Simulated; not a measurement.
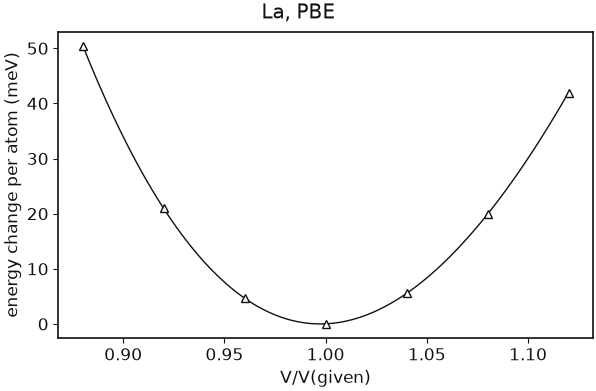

Plotted: energy change per atom against V/V(given) for La, space group Im-3m (No. 229).

Structure:
```
CELL_PARAMETERS angstrom
-2.11748 2.11748 2.11748
2.11748 -2.11748 2.11748
2.11748 2.11748 -2.11748
ATOMIC_POSITIONS crystal
La 0.00000 0.00000 0.00000
```

Computed with an electronic-structure code: plane-wave DFT, scalar-relativistic PAW made under PBE with cores redone for the functional, no dispersion; the given relaxed cell is scaled uniformly, energy at zero smearing counts from the unscaled cell, pressure at the given Fermi-Dirac smearing is positive in compression. Level: PBE, no spin polarisation.

| setting | value |
| --- | --- |
| wave cutoff | 420 eV |
| smearing width | 0.1 eV |
| k mesh | 12×12×12 |

V(given) is 37.98 Å³/atom.

From this curve and the settings, what does the calculation give for the pressure at the same points?

The pressure falls from 3.95 GPa at V/V(given) 0.88 to −2.54 GPa at 1.12, and changes sign near 1.00.

```csv
V/V(given),pressure (GPa)
0.88,3.95
0.92,2.44
0.96,1.14
1.00,0.00
1.04,-0.98
1.08,-1.83
1.12,-2.54
```

Timing: 7 timed runs behind this (PBE equation of state) needed 2.6 to 4.3 s of wall time each (median 2.8 s), on one thread of Intel Xeon Platinum 8259CL (Skylake/Cascade Lake). The hosts were shared, so the times are rough. The program was a development build.
